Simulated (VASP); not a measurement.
## Al24CO38: geometry relaxation (part 8 of 8)

Continued. System: Al24CO38 (slab, 63 atoms in the cell). Method: Kohn-Sham DFT of a periodic cell, PBE with D3(BJ), VASP PAW PBE potentials, recommended, no spin polarisation (VASP 6.6.1); cutoff 400 eV, 1×1×1 k-mesh, Gaussian smearing of 0.05 eV. 

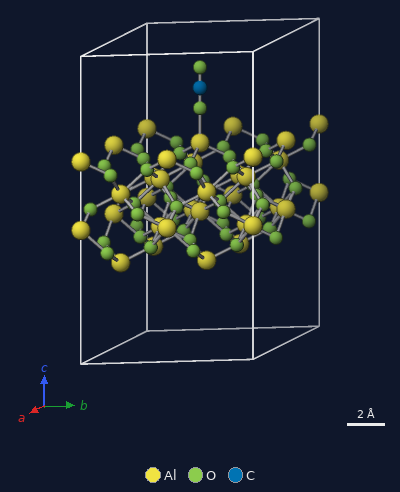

*The structure as given in the input (ball-and-stick view of the cell of the calculation, with the vacuum cut short, seen slightly off an axis).*

CONTCAR
```
Al24CO38
   1.00000000000000
     9.5180000000000007    0.0000000000000000    0.0000000000000000
    -4.7590000000000003    8.2428297932000003    0.0000000000000000
     0.0000000000000000    0.0000000000000000   21.5063455467000004
  Al              O               C
    24    38     1
Selective dynamics
Direct
     0.0000000000000000    0.0000000000000000    0.2169204738000019   F   F   F
     0.3346030132150943    0.1685025348160943    0.3049240473407162   T   T   T
     0.9999051485040003    0.0001406539523998    0.3600487998319723   T   T   T
     0.3333333332999970    0.1666666667000030    0.1162447610999990   F   F   F
     0.1666666667000030    0.3333333332999970    0.1941758167999978   F   F   F
     0.1684367042460800    0.3343804924167813    0.3170417112479540   T   T   T
     0.0000000000000000    0.5000000000000000    0.2169204738000019   F   F   F
     0.3338996769987992    0.6653970835310151    0.3049240151406321   T   T   T
     0.9998595521216935    0.4997644506486616    0.3600489001111538   T   T   T
     0.3333333332999970    0.6666666667000030    0.1162447610999990   F   F   F
     0.1666666667000030    0.8333333332999970    0.1941758167999978   F   F   F
     0.1666667536834866    0.8333333399523161    0.3174574956881342   T   T   T
     0.5000000000000000    0.0000000000000000    0.2169204738000019   F   F   F
     0.8333334246860595    0.1666667101188754    0.3055053152948030   T   T   T
     0.5002357091421041    0.0000948866045283    0.3600488852105940   T   T   T
     0.8333333332999970    0.1666666667000030    0.1162447610999990   F   F   F
     0.6666666667000030    0.3333333332999970    0.1941758167999978   F   F   F
     0.6656195882742181    0.3340561124528696    0.3170417069474675   T   T   T
     0.5000000000000000    0.5000000000000000    0.2169204738000019   F   F   F
     0.8314974996861618    0.6661003310086497    0.3049239625812397   T   T   T
     0.5000000359888840    0.5000000883497892    0.3728194888345928   T   T   T
     0.8333333332999970    0.6666666667000030    0.1162447610999990   F   F   F
     0.6666666667000030    0.8333333332999970    0.1941758167999978   F   F   F
     0.6659439579110327    0.8315634288703422    0.3170416404230185   T   T   T
     0.1531200000000013    0.0000000000000000    0.1552102890000029   F   F   F
     0.0000000000000000    0.1531200000000013    0.1552102890000029   F   F   F
     0.3468799999999987    0.3468799999999987    0.1552102890000029   F   F   F
     0.4951376343324513    0.1758634694522931    0.3591454630158168   T   T   T
     0.3267337140766340    0.3216410038013320    0.3581138837539520   T   T   T
     0.1808334503320690    0.0056368630205024    0.3587906268883005   T   T   T
     0.0103986978114739    0.3351438525868713    0.2586052725211311   T   T   T
     0.1649363495321195    0.1759048853748963    0.2583203372520086   T   T   T
     0.3217190537557467    0.4881735631937064    0.2571125541254566   T   T   T
     0.1531200000000013    0.5000000000000000    0.1552102890000029   F   F   F
     0.0000000000000000    0.6531200000000013    0.1552102890000029   F   F   F
     0.3468799999999987    0.8468799999999987    0.1552102890000029   F   F   F
     0.4949075010507149    0.6732665103422629    0.3581138215035942   T   T   T
     0.3248035848640132    0.8191665958250215    0.3587906177831103   T   T   T
     0.1807261597956565    0.5048624473252433    0.3591455001143919   T   T   T
     0.0110790050149212    0.8352519296616331    0.2584543851783199   T   T   T
     0.1647480064256379    0.6758268643218490    0.2584544376701284   T   T   T
     0.3241730543882478    0.9889209808483689    0.2584544391543688   T   T   T
     0.6531200000000013    0.0000000000000000    0.1552102890000029   F   F   F
     0.5000000000000000    0.1531200000000013    0.1552102890000029   F   F   F
     0.8468799999999987    0.3468799999999987    0.1552102890000029   F   F   F
     0.9961266474546800    0.1764551032618913    0.3589365525456710   T   T   T
     0.8235450030852757    0.3196715004335306    0.3589365506856907   T   T   T
     0.6803287261818844    0.0038734233171773    0.3589365468334749   T   T   T
     0.5118264010722573    0.3335452930411470    0.2571125337759880   T   T   T
     0.6648562498840227    0.1752547287668931    0.2586052724180605   T   T   T
     0.8240949577705986    0.4890312603461779    0.2583202701545980   T   T   T
     0.6531200000000013    0.5000000000000000    0.1552102890000029   F   F   F
     0.5000000000000000    0.6531200000000013    0.1552102890000029   F   F   F
     0.8468799999999987    0.8468799999999987    0.1552102890000029   F   F   F
     0.9943631905950941    0.6751964789352658    0.3587905893661923   T   T   T
     0.8241365618318205    0.8192739150454936    0.3591452895064238   T   T   T
     0.6783590165127241    0.5050925876001495    0.3581138256740592   T   T   T
     0.5109686437400814    0.8350636235186829    0.2583202683871956   T   T   T
     0.6664546041774895    0.6782809614232951    0.2571125054177325   T   T   T
     0.8247452251262515    0.9896014141908952    0.2586052386549357   T   T   T
     0.5000003076988782    0.5000009524217476    0.4691009858005170   T   T   T
     0.5000012269742350    0.4999991546256468    0.5780608802393390   T   T   T
     0.5000007842295184    0.4999999776311139    0.5236966572217379   T   T   T

  0.00000000E+00  0.00000000E+00  0.00000000E+00
  0.00000000E+00  0.00000000E+00  0.00000000E+00
  0.00000000E+00  0.00000000E+00  0.00000000E+00
  0.00000000E+00  0.00000000E+00  0.00000000E+00
  0.00000000E+00  0.00000000E+00  0.00000000E+00
  0.00000000E+00  0.00000000E+00  0.00000000E+00
  0.00000000E+00  0.00000000E+00  0.00000000E+00
  0.00000000E+00  0.00000000E+00  0.00000000E+00
  0.00000000E+00  0.00000000E+00  0.00000000E+00
  0.00000000E+00  0.00000000E+00  0.00000000E+00
  0.00000000E+00  0.00000000E+00  0.00000000E+00
  0.00000000E+00  0.00000000E+00  0.00000000E+00
  0.00000000E+00  0.00000000E+00  0.00000000E+00
  0.00000000E+00  0.00000000E+00  0.00000000E+00
  0.00000000E+00  0.00000000E+00  0.00000000E+00
  0.00000000E+00  0.00000000E+00  0.00000000E+00
  0.00000000E+00  0.00000000E+00  0.00000000E+00
  0.00000000E+00  0.00000000E+00  0.00000000E+00
  0.00000000E+00  0.00000000E+00  0.00000000E+00
  0.00000000E+00  0.00000000E+00  0.00000000E+00
  0.00000000E+00  0.00000000E+00  0.00000000E+00
  0.00000000E+00  0.00000000E+00  0.00000000E+00
  0.00000000E+00  0.00000000E+00  0.00000000E+00
  0.00000000E+00  0.00000000E+00  0.00000000E+00
  0.00000000E+00  0.00000000E+00  0.00000000E+00
  0.00000000E+00  0.00000000E+00  0.00000000E+00
  0.00000000E+00  0.00000000E+00  0.00000000E+00
  0.00000000E+00  0.00000000E+00  0.00000000E+00
  0.00000000E+00  0.00000000E+00  0.00000000E+00
  0.00000000E+00  0.00000000E+00  0.00000000E+00
  0.00000000E+00  0.00000000E+00  0.00000000E+00
  0.00000000E+00  0.00000000E+00  0.00000000E+00
  0.00000000E+00  0.00000000E+00  0.00000000E+00
  0.00000000E+00  0.00000000E+00  0.00000000E+00
  0.00000000E+00  0.00000000E+00  0.00000000E+00
  0.00000000E+00  0.00000000E+00  0.00000000E+00
  0.00000000E+00  0.00000000E+00  0.00000000E+00
  0.00000000E+00  0.00000000E+00  0.00000000E+00
  0.00000000E+00  0.00000000E+00  0.00000000E+00
  0.00000000E+00  0.00000000E+00  0.00000000E+00
  0.00000000E+00  0.00000000E+00  0.00000000E+00
  0.00000000E+00  0.00000000E+00  0.00000000E+00
  0.00000000E+00  0.00000000E+00  0.00000000E+00
  0.00000000E+00  0.00000000E+00  0.00000000E+00
  0.00000000E+00  0.00000000E+00  0.00000000E+00
  0.00000000E+00  0.00000000E+00  0.00000000E+00
  0.00000000E+00  0.00000000E+00  0.00000000E+00
  0.00000000E+00  0.00000000E+00  0.00000000E+00
  0.00000000E+00  0.00000000E+00  0.00000000E+00
  0.00000000E+00  0.00000000E+00  0.00000000E+00
  0.00000000E+00  0.00000000E+00  0.00000000E+00
  0.00000000E+00  0.00000000E+00  0.00000000E+00
  0.00000000E+00  0.00000000E+00  0.00000000E+00
  0.00000000E+00  0.00000000E+00  0.00000000E+00
  0.00000000E+00  0.00000000E+00  0.00000000E+00
  0.00000000E+00  0.00000000E+00  0.00000000E+00
  0.00000000E+00  0.00000000E+00  0.00000000E+00
  0.00000000E+00  0.00000000E+00  0.00000000E+00
  0.00000000E+00  0.00000000E+00  0.00000000E+00
  0.00000000E+00  0.00000000E+00  0.00000000E+00
  0.00000000E+00  0.00000000E+00  0.00000000E+00
  0.00000000E+00  0.00000000E+00  0.00000000E+00
  0.00000000E+00  0.00000000E+00  0.00000000E+00
```

This output came from the following input.

INCAR
```
SYSTEM = Al24CO38
PREC = Accurate
ENCUT = 400
EDIFF = 1E-7
ISMEAR = 0
SIGMA = 0.05
LREAL = Auto
LASPH = .True.
NELM = 100
ALGO = Fast
ISIF = 2
LWAVE = .False.
LCHARG = .False.
GGA = PE
IVDW = 12
IBRION = 2
NSW = 120
EDIFFG = -0.03
ISYM = 0
```

KPOINTS
```
Automatic mesh
0
Gamma
  1 1 1
  0 0 0
```

POSCAR
```
Al24CO38
1.0
    9.5180000000      0.0000000000      0.0000000000
   -4.7590000000      8.2428297932      0.0000000000
    0.0000000000      0.0000000000     21.5063455467
Al O C
24 38 1
Selective dynamics
Direct
    0.0000000000      0.0000000000      0.2169204738  F F F
    0.3333333333      0.1666666667      0.2948515296  T T T
    0.0000000000      0.0000000000      0.3955272423  T T T
    0.3333333333      0.1666666667      0.1162447611  F F F
    0.1666666667      0.3333333333      0.1941758168  F F F
    0.1666666667      0.3333333333      0.3175961866  T T T
    0.0000000000      0.5000000000      0.2169204738  F F F
    0.3333333333      0.6666666667      0.2948515296  T T T
    0.0000000000      0.5000000000      0.3955272423  T T T
    0.3333333333      0.6666666667      0.1162447611  F F F
    0.1666666667      0.8333333333      0.1941758168  F F F
    0.1666666667      0.8333333333      0.3175961866  T T T
    0.5000000000      0.0000000000      0.2169204738  F F F
    0.8333333333      0.1666666667      0.2948515296  T T T
    0.5000000000      0.0000000000      0.3955272423  T T T
    0.8333333333      0.1666666667      0.1162447611  F F F
    0.6666666667      0.3333333333      0.1941758168  F F F
    0.6666666667      0.3333333333      0.3175961866  T T T
    0.5000000000      0.5000000000      0.2169204738  F F F
    0.8333333333      0.6666666667      0.2948515296  T T T
    0.5000000000      0.5000000000      0.3955272423  T T T
    0.8333333333      0.6666666667      0.1162447611  F F F
    0.6666666667      0.8333333333      0.1941758168  F F F
    0.6666666667      0.8333333333      0.3175961866  T T T
    0.1531200000      0.0000000000      0.1552102890  F F F
    0.0000000000      0.1531200000      0.1552102890  F F F
    0.3468800000      0.3468800000      0.1552102890  F F F
    0.4864533333      0.1666666667      0.3565617145  T T T
    0.3333333333      0.3197866667      0.3565617145  T T T
    0.1802133333      0.0135466667      0.3565617145  T T T
    0.0135466667      0.3333333333      0.2558860017  T T T
    0.1666666667      0.1802133333      0.2558860017  T T T
    0.3197866667      0.4864533333      0.2558860017  T T T
    0.1531200000      0.5000000000      0.1552102890  F F F
    0.0000000000      0.6531200000      0.1552102890  F F F
    0.3468800000      0.8468800000      0.1552102890  F F F
    0.4864533333      0.6666666667      0.3565617145  T T T
    0.3333333333      0.8197866667      0.3565617145  T T T
    0.1802133333      0.5135466667      0.3565617145  T T T
    0.0135466667      0.8333333333      0.2558860017  T T T
    0.1666666667      0.6802133333      0.2558860017  T T T
    0.3197866667      0.9864533333      0.2558860017  T T T
    0.6531200000      0.0000000000      0.1552102890  F F F
    0.5000000000      0.1531200000      0.1552102890  F F F
    0.8468800000      0.3468800000      0.1552102890  F F F
    0.9864533333      0.1666666667      0.3565617145  T T T
    0.8333333333      0.3197866667      0.3565617145  T T T
    0.6802133333      0.0135466667      0.3565617145  T T T
    0.5135466667      0.3333333333      0.2558860017  T T T
    0.6666666667      0.1802133333      0.2558860017  T T T
    0.8197866667      0.4864533333      0.2558860017  T T T
    0.6531200000      0.5000000000      0.1552102890  F F F
    0.5000000000      0.6531200000      0.1552102890  F F F
    0.8468800000      0.8468800000      0.1552102890  F F F
    0.9864533333      0.6666666667      0.3565617145  T T T
    0.8333333333      0.8197866667      0.3565617145  T T T
    0.6802133333      0.5135466667      0.3565617145  T T T
    0.5135466667      0.8333333333      0.2558860017  T T T
    0.6666666667      0.6802133333      0.2558860017  T T T
    0.8197866667      0.9864533333      0.2558860017  T T T
    0.5000000000      0.5000000000      0.4860954886  T T T
    0.5000016322      0.4999987588      0.5924500313  T T T
    0.5000000000      0.5000000000      0.5392727276  T T T
```

Launch command:
```bash
cat potpaw_PBE.64/Al/POTCAR potpaw_PBE.64/O/POTCAR potpaw_PBE.64/C/POTCAR > POTCAR
mpirun -np 8 vasp_gam > vasp.out
```

Results in brief

- outcome: converged
- electrons treated: 304
- free energy: −457.2903 eV
- dispersion energy: −9.8924 eV
- Fermi energy: −0.543 eV
- gap on the k-point mesh: 0.44 eV
- final volume: 1687.29 Å³
- largest force (length of the vector) at the end, held atoms and coordinates included: 6.608 eV/Å
- hardware: 8 threads of Intel Xeon (Granite Rapids), 128 GiB of memory available, shared host
- wall time: 54 min (CPU time 6.5 h)
- peak memory: 0.45 GiB

Remarks

The k-point mesh may be coarse for a cell of this size, so the results may not be converged.
